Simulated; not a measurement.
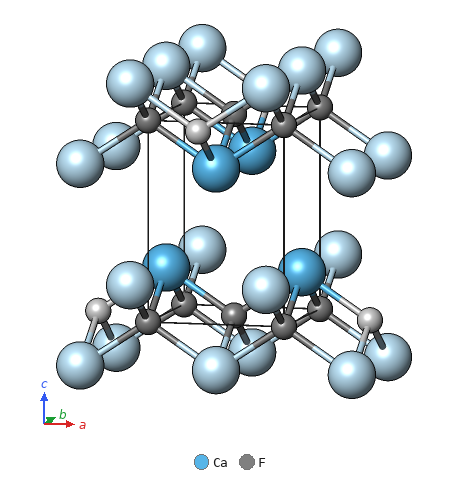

The image is a ball-and-stick drawing of a crystal, viewed slightly off an axis. The lines enclose the conventional unit cell; boundary atoms appear with their images. Periodic images bonded to atoms of the box are shown as well, in fainter colours. Cell: a = 3.94 Å, b = 3.94 Å, c = 5.70 Å, α = 90.00°, β = 90.00°, γ = 90.00°.

Source of the structure: a structure type filled with these elements by a generator (whether the compound takes this form wasn't checked). Earlier steps of the study may have refined or changed the cell and positions. The program was used for an electronic-structure calculation on it.

Describe the crystal.

The structure is one of CaF. It belongs to space group P4/nmm (No. 129) and has a primitive tetragonal lattice. One cell contains 2 Ca, 2 F, 4 atoms in all. Ca is coordinated by four F at about 2.4 Å. F is linked to four Ca in a tetrahedral arrangement at about 2.4 Å. The contacts within bonding distance build CaF layers parallel to (001).

Electronic-structure method: DFT r2SCAN, scalar-relativistic, plane waves, PAW. Parameters: wavefunction cutoff 500 eV, a 12×12×8 mesh of k-points, Gaussian smearing of 0.1 eV, no spin polarisation.

What does the calculation say: metal or gapped?

No gap: in this calculation bands cross the Fermi level.

Predict the Bader charges.

Ca +0.92 e; F -0.90 e.

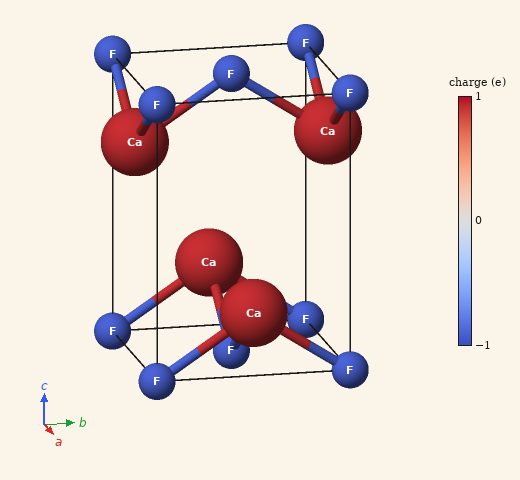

The atoms coloured by those charges. The run's cell of 4 atoms is drawn.

Does the calculation find this structure at rest?

No. The largest force is 0.24 eV/Å, on Ca. The pressure is -1.3 GPa, so the cell would contract.

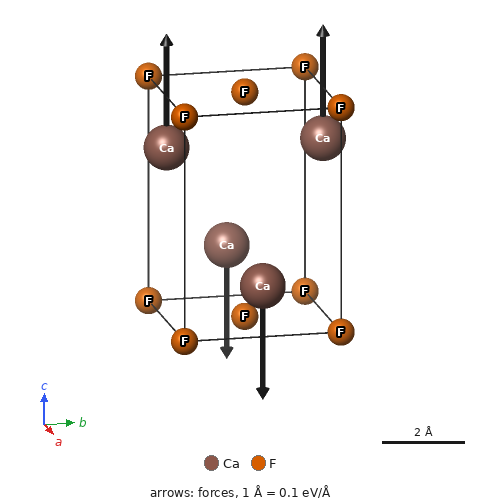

The forces as arrows. The run's cell of 4 atoms is drawn.

Timing: the r2SCAN single point behind this (4 atoms in its input) took 79 s on one thread of AMD EPYC 9R14 (Zen 4), with a peak memory of 0.84 GiB. Command: `dft run input.yaml --threads 1 --pin off --max-ram 2560MiB --backend cpu --events-out ev --progress --plain --runs-dir out`. The host was shared with other jobs. The program was a development build.
